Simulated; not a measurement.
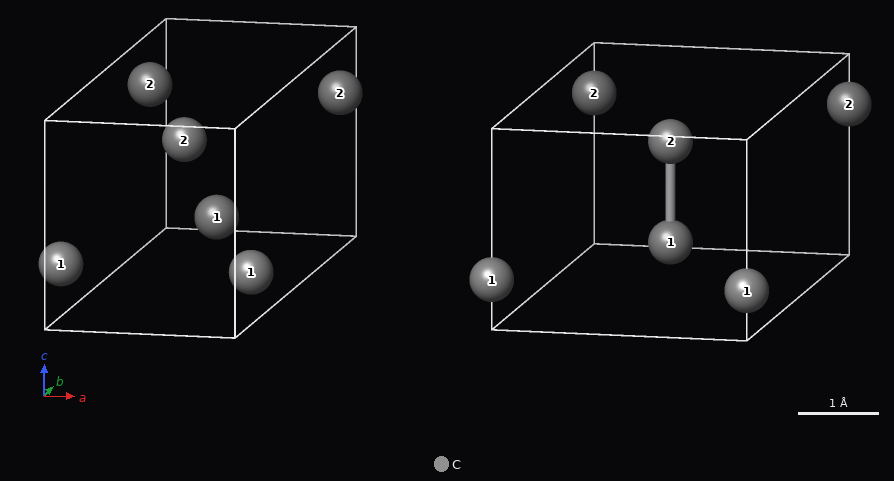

Two geometries of solid C (built on the Ga_63 type) (coarse preliminary run), drawn at one scale. One is the start of a relaxation, the other its converged end. A ball-and-stick model of the conventional cell (2 times the calculation's cell), seen slightly off an axis. Lengths and directions refer to the drawn axes.

The calculation used DFT PBE, scalar-relativistic, plane waves, PAW. (plane-wave cutoff 420 eV; k-point mesh 8 × 8 × 6; occupations gaussian; smearing width 0.1 eV; no spin polarisation; cell and atoms relaxed; force threshold 0.04 eV/Å; at most 70 steps)

### Which of the two is the end point?

The right one is the relaxed one. Case: Ga type (Cmcm, No. 63). The largest moves relative to the cell, 0.77 Å, are those of C1 and C2. C1 goes along −b. The volume changes by +8.7 %, with a 2.449 → 3.283 Å (+34.0 %), b 6.867 → 5.797 Å (−15.6 %), c 2.677 → 2.573 Å (−3.9 %). Some distances before and after: C1–C2 2.265 → 1.286 Å. New bonds form: C1–C2 (2.26 → 1.29 Å). The space group (tolerance 0.01 Å) goes from Cmcm (No. 63) to Cmmm (No. 65). The energy falls by 3793 meV per atom in 22 accepted moves (25 points after the start). The largest force component goes from 0.016 to 0.00024 eV/Å. The pressure goes from −32.64 to 0.11 GPa. The SCF was repeated 3 times at an unchanged geometry on a basis and grid sized afresh for the cell, which shifted the energy by 27.6 meV per atom at most.

Limits of the set-up: the k-point mesh is coarse for a cell with partly filled bands.

Timing: the PBE cell relaxation behind this (2 atoms in its input) took 27 s of wall time on one thread (processor not recorded). The program was a development build.
